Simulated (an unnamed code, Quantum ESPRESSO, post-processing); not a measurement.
# Thickness dependence of 2H-MoS2, part 3 of 8

What does each added layer of 2H-MoS2 bring in screening, and what does it do to the gap?

Quantum ESPRESSO 7.5; plane-wave DFT, PBE, GBRV ultrasoft pseudopotentials; geometry by the unnamed code with PAW datasets.

So far. Step 3 (Ground state, 1 layer: no field): The run needed 12 iterations to bring the estimated error under 1e-09 Ry; the largest force on any atom, held or free, is 0.02 eV/Å. Step 6 (Potential by pp.x, 1 layer): The slope in the vacuum is 0.100 eV/Å for an applied 0.10 V/Å, as it should be.

## Step 7: Band structure, 1 layer: no field

A bands run reads the converged density and follows the path given under K_POINTS.

n1.f0.bands.in

```
&control
  prefix = 'n1.f0.bands'
  outdir = './out'
  pseudo_dir = './pseudo'
  calculation = 'bands'
  tefield = .true.
  dipfield = .true.
/
&system
  ibrav = 0
  nat = 3
  ntyp = 2
  ecutwfc = 40
  ecutrho = 200
  occupations = 'smearing'
  smearing = 'fd'
  degauss = 0.004
  edir = 3
  emaxpos = 0.97
  eopreg = 0.04
  eamp = 0.0
  nbnd = 17
/
&electrons
  conv_thr = 1e-07
  mixing_beta = 0.4
  electron_maxstep = 120
  mixing_mode = 'local-TF'
/
ATOMIC_SPECIES
  S   32.0600  s_pbe_v1.4.uspp.F.UPF
  Mo  95.9500  mo_pbe_v1.uspp.F.UPF
CELL_PARAMETERS angstrom
  3.18485646550627 -0.00000000000000 0.00000000000000
  -1.59242823275313 2.75816660653554 -0.00000000000000
  0.00000000000000 0.00000000000000 20.26259773800000
ATOMIC_POSITIONS crystal
  S   0.333333333333 0.666666666667 0.422864056167
  Mo  -0.000000000000 -0.000000000000 0.499999997446
  S   0.333333333333 0.666666666667 0.577135946387
K_POINTS crystal_b
4
  0.0000000000 0.0000000000 0.0000000000 12
  0.5000000000 0.0000000000 0.0000000000 12
  0.3333333333 0.3333333333 0.0000000000 12
  0.0000000000 0.0000000000 0.0000000000 1
```

The run is started by

```console
> cp -r out/n1.f0.save out/n1.f0.bands.save
> cp out/n1.f0.xml out/n1.f0.bands.xml
> OMP_NUM_THREADS=1 mpirun -n 4 pw.x -nk 4 -in n1.f0.bands.in > n1.f0.bands.out
```

The log of the run:

```text
[banner, memory and clock lines left out]
Program PWSCF v.7.5 starts

          URL

     Presently no symmetry can be used with electric field

     Atomic positions and unit cell read from directory:
     ./out/n1.f0.bands.save/

     G-vector sticks info

     bravais-lattice index     =            0
     lattice parameter (alat)  =       6.0185  a.u.
     unit-cell volume          =    1201.1634 (a.u.)^3
     number of atoms/cell      =            3
     number of atomic types    =            2
     number of electrons       =        26.00
     number of Kohn-Sham states=           17
     kinetic-energy cutoff     =      40.0000  Ry
     charge density cutoff     =     200.0000  Ry
     Exchange-correlation= SLA  PW   PBE  PBE
                           (   1   4   3   4   0   0   0)

     celldm(1)=   6.018506  celldm(2)=   0.000000  celldm(3)=   0.000000
     celldm(4)=   0.000000  celldm(5)=   0.000000  celldm(6)=   0.000000

     crystal axes: (cart. coord. in units of alat)
               a(1) = (   1.000000  -0.000000   0.000000 )
               a(2) = (  -0.500000   0.866025  -0.000000 )
               a(3) = (   0.000000   0.000000   6.362170 )

     reciprocal axes: (cart. coord. in units 2 pi/alat)
               b(1) = (  1.000000  0.577350 -0.000000 )
               b(2) = (  0.000000  1.154701 -0.000000 )
               b(3) = (  0.000000  0.000000  0.157179 )

     PseudoPot. # 1 for S  read from file:
     ./pseudo/s_pbe_v1.4.uspp.F.UPF
     Pseudo is Ultrasoft + core correction, Zval =  6.0
     Generated by new atomic code, or converted to UPF format
     Using radial grid of  907 points,  6 beta functions with:
                l(1) =   0
                l(2) =   0
                l(3) =   1
                l(4) =   1
                l(5) =   2
                l(6) =   2
     Q(r) pseudized with  8 coefficients,  rinner =    1.300   1.300   1.300
                                                       1.300   1.300

     PseudoPot. # 2 for Mo read from file:
     ./pseudo/mo_pbe_v1.uspp.F.UPF
     Pseudo is Ultrasoft + core correction, Zval = 14.0
     Generated by new atomic code, or converted to UPF format
     Using radial grid of  889 points,  6 beta functions with:
                l(1) =   0
                l(2) =   0
                l(3) =   1
                l(4) =   1
                l(5) =   2
                l(6) =   2
     Q(r) pseudized with  6 coefficients,  rinner =    1.000   1.000   1.000
                                                       1.000   1.000

     atomic species   valence    mass     pseudopotential
     S                 6.00    32.06000     S ( 1.00)
     Mo               14.00    95.95000     Mo( 1.00)

     No symmetry found

   Cartesian axes

     site n.     atom                  positions (alat units)
         1        S      tau(   1) = (  -0.0000000   0.5773503   2.6903329  )
         2        Mo     tau(   2) = (   0.0000000   0.0000000   3.1810849  )
         3        S      tau(   3) = (  -0.0000000   0.5773503   3.6718369  )

     number of k points=    37  Fermi-Dirac smearing, width (Ry)=  0.0040
                       cart. coord. in units 2pi/alat
        k(    1) = (   0.0000000   0.0000000   0.0000000), wk =   0.0540541
        k(    2) = (   0.0416667   0.0240563   0.0000000), wk =   0.0540541
        k(    3) = (   0.0833333   0.0481125   0.0000000), wk =   0.0540541
        k(    4) = (   0.1250000   0.0721688   0.0000000), wk =   0.0540541
        k(    5) = (   0.1666667   0.0962250   0.0000000), wk =   0.0540541
        k(    6) = (   0.2083333   0.1202813   0.0000000), wk =   0.0540541
        k(    7) = (   0.2500000   0.1443376   0.0000000), wk =   0.0540541
        k(    8) = (   0.2916667   0.1683938   0.0000000), wk =   0.0540541
        k(    9) = (   0.3333333   0.1924501   0.0000000), wk =   0.0540541
        k(   10) = (   0.3750000   0.2165064   0.0000000), wk =   0.0540541
        k(   11) = (   0.4166667   0.2405626   0.0000000), wk =   0.0540541
        k(   12) = (   0.4583333   0.2646189   0.0000000), wk =   0.0540541
        k(   13) = (   0.5000000   0.2886751   0.0000000), wk =   0.0540541
        k(   14) = (   0.4861111   0.3127314   0.0000000), wk =   0.0540541
        k(   15) = (   0.4722222   0.3367877   0.0000000), wk =   0.0540541
        k(   16) = (   0.4583333   0.3608439   0.0000000), wk =   0.0540541
        k(   17) = (   0.4444444   0.3849002   0.0000000), wk =   0.0540541
        k(   18) = (   0.4305556   0.4089564   0.0000000), wk =   0.0540541
        k(   19) = (   0.4166667   0.4330127   0.0000000), wk =   0.0540541
        k(   20) = (   0.4027778   0.4570690   0.0000000), wk =   0.0540541
        k(   21) = (   0.3888889   0.4811252   0.0000000), wk =   0.0540541
        k(   22) = (   0.3750000   0.5051815   0.0000000), wk =   0.0540541
        k(   23) = (   0.3611111   0.5292377   0.0000000), wk =   0.0540541
        k(   24) = (   0.3472222   0.5532940   0.0000000), wk =   0.0540541
        k(   25) = (   0.3333333   0.5773503   0.0000000), wk =   0.0540541
        k(   26) = (   0.3055556   0.5292377   0.0000000), wk =   0.0540541
        k(   27) = (   0.2777778   0.4811252   0.0000000), wk =   0.0540541
        k(   28) = (   0.2500000   0.4330127   0.0000000), wk =   0.0540541
        k(   29) = (   0.2222222   0.3849002   0.0000000), wk =   0.0540541
        k(   30) = (   0.1944444   0.3367877   0.0000000), wk =   0.0540541
        k(   31) = (   0.1666667   0.2886751   0.0000000), wk =   0.0540541
        k(   32) = (   0.1388889   0.2405626   0.0000000), wk =   0.0540541
        k(   33) = (   0.1111111   0.1924501   0.0000000), wk =   0.0540541
        k(   34) = (   0.0833333   0.1443376   0.0000000), wk =   0.0540541
        k(   35) = (   0.0555556   0.0962250   0.0000000), wk =   0.0540541
        k(   36) = (   0.0277778   0.0481125   0.0000000), wk =   0.0540541
        k(   37) = (   0.0000000   0.0000000   0.0000000), wk =   0.0540541

     Dense  grid:    57491 G-vectors     FFT dimensions: (  27,  27, 180)

     Smooth grid:    40883 G-vectors     FFT dimensions: (  25,  25, 160)

     The potential is recalculated from file :
     ./out/n1.f0.bands.save/charge-density

     negative rho (up, down):  2.882E-03 0.000E+00

     Adding external electric field

     Computed dipole along edir(3) :
        Dipole                0.0000 Ry au,          0.0001 Debye
        Dipole field          0.0000 Ry au,

        Potential amp.       -0.0000 Ry
        Total length         36.7591 bohr

     Starting wfcs are   21 randomized atomic wfcs

     Band Structure Calculation
     Davidson diagonalization with overlap

[...]
-3.6229  -3.0042  -2.5913  -2.3943  -1.0565   1.6659   1.7544   1.8761
     1.9246

          k = 0.0833 0.0481 0.0000 (  5083 PWs)   bands (ev):

   -61.9424 -36.0690 -35.8964 -35.8769 -15.0174 -13.7759  -6.5211  -3.8775
    -3.5434  -3.3033  -2.7109  -2.2146  -1.0970   1.5743   1.6790   1.8397
     1.8859

          k = 0.1250 0.0722 0.0000 (  5101 PWs)   bands (ev):

   -61.9395 -36.0631 -35.9262 -35.8837 -14.8938 -13.7250  -6.3876  -4.1217
    -3.6215  -3.4157  -2.8862  -2.1172  -1.1831   1.4449   1.5050   1.7154
     2.0763

          k = 0.1667 0.0962 0.0000 (  5097 PWs)   bands (ev):

   -61.9357 -36.0555 -35.9649 -35.8926 -14.7278 -13.6568  -6.2280  -4.4003
    -3.9469  -3.2469  -3.0932  -2.1235  -1.3310   1.2500   1.5212   1.5716
     2.2956

          k = 0.2083 0.1203 0.0000 (  5105 PWs)   bands (ev):

   -61.9312 -36.0466 -36.0096 -35.9028 -14.5266 -13.5744  -6.0820  -4.6623
    -4.2750  -3.3106  -3.0473  -2.2192  -1.5366   1.1406   1.4287   1.6422
     2.5169

          k = 0.2500 0.1443 0.0000 (  5112 PWs)   bands (ev):

   -61.9265 -36.0572 -36.0370 -35.9139 -14.2995 -13.4819  -6.0170  -4.8461
    -4.6004  -3.5221  -2.8308  -2.3652  -1.7597   1.1240   1.3045   1.8454
     2.7200

          k = 0.2917 0.1684 0.0000 (  5120 PWs)   bands (ev):

   -61.9217 -36.1045 -36.0274 -35.9249 -14.0588 -13.3849  -6.0882  -4.9173
    -4.9144  -3.7158  -2.6138  -2.5215  -1.9356   1.1815   1.2126   2.0897
     2.8925

          k = 0.3333 0.1925 0.0000 (  5138 PWs)   bands (ev):

   -61.9172 -36.1482 -36.0185 -35.9351 -13.8197 -13.2899  -6.2608  -5.2038
    -4.9336  -3.8832  -2.6611  -2.4138  -2.0066   1.1601   1.2874   2.3335
     3.0293

          k = 0.3750 0.2165 0.0000 (  5140 PWs)   bands (ev):

   -61.9134 -36.1856 -36.0107 -35.9438 -13.6003 -13.2043  -6.4596  -5.4526
    -4.9665  -4.0185  -2.7715  -2.2469  -1.9590   1.1458   1.4182   2.5421
     3.1302

          k = 0.4167 0.2406 0.0000 (  5144 PWs)   bands (ev):

   -61.9104 -36.2141 -36.0048 -35.9506 -13.4213 -13.1357  -6.6334  -5.6447
    -5.0233  -4.1177  -2.8491  -2.1238  -1.8382   1.1579   1.5509   2.6937
     3.1983

          k = 0.4583 0.2646 0.0000 (  5132 PWs)   bands (ev):

   -61.9086 -36.2319 -36.0011 -35.9548 -13.3032 -13.0913  -6.7506  -5.7661
    -5.0751  -4.1782  -2.8945  -2.0496  -1.7206   1.1776   1.6563   2.7817
     3.2373

          k = 0.5000 0.2887 0.0000 (  5140 PWs)   bands (ev):

   -61.9080 -36.2380 -35.9998 -35.9562 -13.2618 -13.0758  -6.7920  -5.8077
    -5.0956  -4.1985  -2.9093  -2.0249  -1.6728   1.1867   1.6979   2.8100
     3.2499

          k = 0.4861 0.3127 0.0000 (  5128 PWs)   bands (ev):

   -61.9079 -36.2371 -35.9997 -35.9580 -13.2581 -13.0735  -6.7807  -5.8169
    -5.0916  -4.2006  -2.9067  -2.1038  -1.6331   1.1910   1.7016   2.8256
     3.2149

          k = 0.4722 0.3368 0.0000 (  5136 PWs)   bands (ev):

   -61.9077 -36.2345 -35.9993 -35.9632 -13.2469 -13.0665  -6.7467  -5.8441
    -5.0799  -4.2054  -2.9003  -2.2856  -1.5644   1.1997   1.7155   2.8678
     3.1216

          k = 0.4583 0.3608 0.0000 (  5142 PWs)   bands (ev):

   -61.9073 -36.2303 -35.9986 -35.9718 -13.2288 -13.0553  -6.6907  -5.8886
    -5.0612  -4.2086  -2.8940  -2.5218  -1.5039   1.2017   1.7464   2.8913
     3.0320

          k = 0.4444 0.3849 0.0000 (  5154 PWs)   bands (ev):

   -61.9069 -36.2244 -35.9978 -35.9834 -13.2047 -13.0404  -6.6135  -5.9484
    -5.0370  -4.2054  -2.8926  -2.7932  -1.4544   1.1847   1.8013   2.7703
     3.0888

          k = 0.4306 0.4090 0.0000 (  5154 PWs)   bands (ev):

   -61.9064 -36.2170 -35.9975 -35.9967 -13.1757 -13.0226  -6.5164  -6.0201
    -5.0088  -4.1917  -3.0874  -2.9009  -1.4103   1.1422   1.8813   2.6069
     3.2015

          k = 0.4167 0.4330 0.0000 (  5168 PWs)   bands (ev):

   -61.9058 -36.2081 -36.0137 -35.9956 -13.1434 -13.0029  -6.4009  -6.0993
    -4.9792  -4.1655  -3.3933  -2.9220  -1.3651   1.0752   1.9808   2.4493
     3.3275

          k = 0.4028 0.4571 0.0000 (  5162 PWs)   bands (ev):

   -61.9052 -36.1980 -36.0314 -35.9944 -13.1095 -12.9826  -6.2693  -6.1804
    -4.9512  -4.1268  -3.7000  -2.9575  -1.3142   0.9891   2.0914   2.3107
     3.4537

          k = 0.3889 0.4811 0.0000 (  5168 PWs)   bands (ev):

   -61.9046 -36.1869 -36.0499 -35.9932 -13.0762 -12.9629  -6.2576  -6.1242
    -4.9298  -4.0776  -3.9947  -3.0061  -1.2558   0.8914   2.1974   2.2040
     3.5699

          k = 0.3750 0.5052 0.0000 (  5180 PWs)   bands (ev):

   -61.9041 -36.1750 -36.0683 -35.9922 -13.0459 -12.9453  -6.3255  -5.9700
    -4.9249  -4.2593  -4.0220  -3.0640  -1.1920   0.7916   2.1124   2.3095
     3.6675

          k = 0.3611 0.5292 0.0000 (  5180 PWs)   bands (ev):

   -61.9037 -36.1630 -36.0855 -35.9914 -13.0209 -12.9311  -6.3788  -5.8144
    -4.9574  -4.4613  -3.9670  -3.1232  -1.1302   0.7018   2.0556   2.3980
     3.7401

          k = 0.3472 0.5533 0.0000 (  5184 PWs)   bands (ev):

   -61.9034 -36.1525 -36.0994 -35.9908 -13.0040 -12.9218  -6.4133  -5.6773
    -5.0393  -4.5658  -3.9236  -3.1709  -1.0824   0.6370   2.0247   2.4588
     3.7838

          k = 0.3333 0.5774 0.0000 (  5184 PWs)   bands (ev):

   -61.9033 -36.1478 -36.1054 -35.9906 -12.9978 -12.9184  -6.4254  -5.6135
    -5.0953  -4.5905  -3.9062  -3.1903  -1.0635   0.6127   2.0156   2.4812
     3.7979

          k = 0.3056 0.5292 0.0000 (  5180 PWs)   bands (ev):

   -61.9038 -36.1599 -36.0876 -35.9915 -13.0271 -12.9332  -6.3729  -5.7982
    -4.8999  -4.5317  -3.9763  -3.1071  -1.1459   0.7112   2.0393   2.3817
     3.7502

          k = 0.2778 0.4811 0.0000 (  5176 PWs)   bands (ev):

   -61.9053 -36.1715 -36.0575 -35.9946 -13.1231 -12.9792  -6.2104  -6.0222
    -4.6920  -4.3123  -4.1236  -2.9093  -1.3463   0.9340   2.0704   2.1044
     3.6425

          k = 0.2500 0.4330 0.0000 (  5166 PWs)   bands (ev):

   -61.9080 -36.1706 -36.0261 -35.9999 -13.2893 -13.0546  -6.1352  -5.9403
    -4.6424  -4.2607  -3.9429  -2.6732  -1.5648   1.1206   1.7606   2.0499
     3.5284

          k = 0.2222 0.3849 0.0000 (  5148 PWs)   bands (ev):

   -61.9117 -36.1551 -36.0075 -35.9956 -13.5162 -13.1532  -6.1308  -5.5765
    -4.6812  -4.3410  -3.5560  -2.4412  -1.7349   1.1022   1.5431   1.9486
     3.4260

          k = 0.1944 0.3368 0.0000 (  5106 PWs)   bands (ev):

   -61.9165 -36.1260 -36.0169 -35.9674 -13.7843 -13.2664  -6.0432  -5.1457
    -4.7775  -4.3368  -3.2166  -2.2397  -1.8333   0.9442   1.4755   1.7887
     3.3013

          k = 0.1667 0.2887 0.0000 (  5100 PWs)   bands (ev):

   -61.9218 -36.0856 -36.0277 -35.9422 -14.0699 -13.3853  -5.9508  -4.8560
    -4.6998  -4.2141  -3.0088  -2.0869  -1.8285   0.8889   1.4216   1.6183
     3.1113

          k = 0.1389 0.2406 0.0000 (  5116 PWs)   bands (ev):

   -61.9275 -36.0391 -36.0380 -35.9206 -14.3505 -13.5012  -5.9693  -4.7916
    -4.3353  -3.9106  -3.0122  -1.9950  -1.6742   0.9705   1.4044   1.4822
     2.8471

          k = 0.1111 0.1925 0.0000 (  5106 PWs)   bands (ev):

   -61.9330 -36.0500 -35.9883 -35.9028 -14.6063 -13.6066  -6.1188  -4.5573
    -4.0412  -3.4861  -3.1632  -1.9717  -1.4413   1.1321   1.4145   1.4794
     2.5351

          k = 0.0833 0.1443 0.0000 (  5082 PWs)   bands (ev):

   -61.9378 -36.0597 -35.9420 -35.8889 -14.8216 -13.6953  -6.3127  -4.2456
    -3.7308  -3.3501  -3.0876  -2.0230  -1.2409   1.3468   1.4348   1.6357
     2.2201

          k = 0.0556 0.0962 0.0000 (  5076 PWs)   bands (ev):

   -61.9416 -36.0674 -35.9043 -35.8790 -14.9841 -13.7622  -6.4839  -3.9458
    -3.5100  -3.3916  -2.7864  -2.1544  -1.1176   1.5331   1.6097   1.7995
     1.9509

          k = 0.0278 0.0481 0.0000 (  5057 PWs)   bands (ev):

   -61.9440 -36.0722 -35.8797 -35.8731 -15.0851 -13.8038  -6.5979  -3.7292
    -3.6140  -3.0475  -2.6071  -2.3617  -1.0605   1.6526   1.7706   1.8519
     1.9143

          k = 0.0000 0.0000 0.0000 (  5033 PWs)   bands (ev):

   -61.9449 -36.0739 -35.8711 -35.8711 -15.1193 -13.8179  -6.6376  -3.6498
    -3.6498  -2.8128  -2.5486  -2.5486  -1.0450   1.7072   1.7072   1.9549
     1.9549

     XML data file, pseudopotentials, collected wavefunctions

```

Read from the output:

```
dipole along the normal              : 2.08e-5 e·Å
valence top, on the run's zero       : -1.045 eV
conduction bottom, on the run's zero : 0.6127 eV
```

Band numbers count within the set of bands kept for display. Electronic bands along the path, in eV, zero at the highest filled level of the SCF mesh; v1 is the highest filled band, c1 the lowest empty one:

```
point     v4     v3     v2     v1    c1    c2    c3    c4
    Γ  -1.77  -1.50  -1.50   0.00  2.75  2.75  3.00  3.00
    M  -3.15  -1.86  -0.98  -0.63  2.23  2.74  3.86  4.30
    K  -3.55  -2.86  -2.15  -0.02  1.66  3.06  3.53  4.84
    Γ  -1.77  -1.50  -1.50   0.00  2.75  2.75  3.00  3.00
```

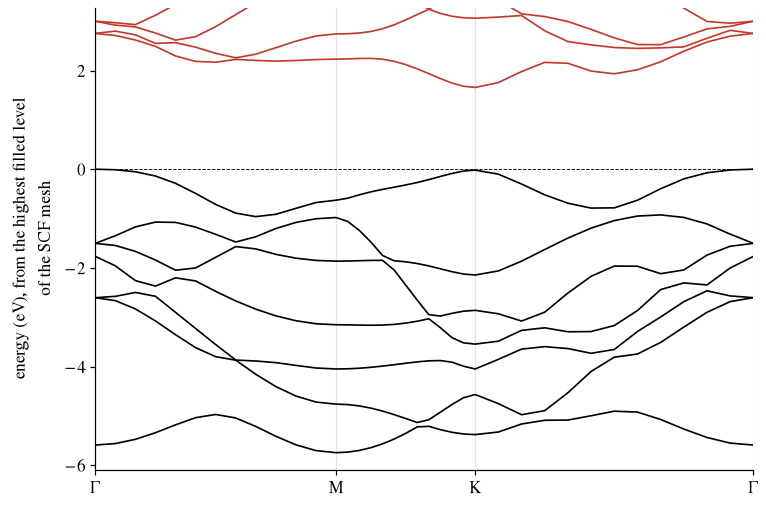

Electronic bands along the path; lines of filled and empty bands in two colours.

Along this path the valence top lies at Γ and the conduction bottom at K. The valence levels at Γ and K lie only 0.02 eV apart, so strain, functional or spin-orbit coupling can change their order; in real monolayers of this family spin-orbit coupling lifts K.

## Step 8: Polarisability from the dipole between 0 and 0.1 V/A, 1 layer

Read from the output:

| Item | Value |
| --- | --- |
| change of slope in the vacuum | 0.10000 eV/Å |
| polarisability a cell | 3.556 Å³ |
| sheet polarisability 4πα/A | 5.087 Å |

Change of the potential energy, second field less first against z:

```
z (Å)  change of the potential energy, second field less first (eV)
    0                                                        -0.379
    1                                                        -0.658
    2                                                        -0.558
    3                                                        -0.458
    4                                                        -0.358
    5                                                        -0.259
    6                                                        -0.160
    7                                                       -0.0690
    8                                                       -0.0165
    9                                                      -0.00482
   10                                                       -8.6e-4
   11                                                       0.00415
   12                                                        0.0112
   13                                                        0.0500
   14                                                         0.135
   15                                                         0.233
   16                                                         0.333
   17                                                         0.433
   18                                                         0.533
   19                                                         0.633
   20                                                        0.0866
```

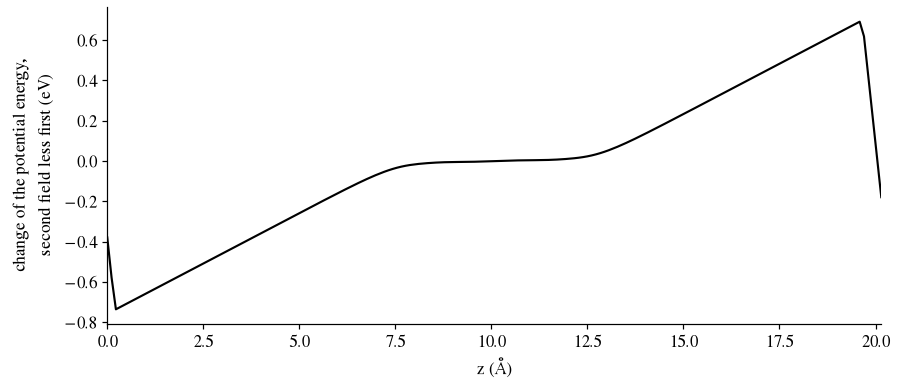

Change of the potential energy, second field less first, plotted against z.

[end of part 3 of 8]

[Logs are printed without paths, hosts, clocks, repeated set-up lines and the standing remarks that a program may print on its own settings, such as how far it seeks lower states.]

[Hosts, paths, dates, database ids (printed as entryN), source tags and the programs' standing remarks are cut or masked in the printed files.]

[Maps of the electrostatic potential energy from the unnamed code leave out the sawtooth potential of an applied field or a dipole correction, so their vacuum need not be flat; planar profiles and work functions include it.]
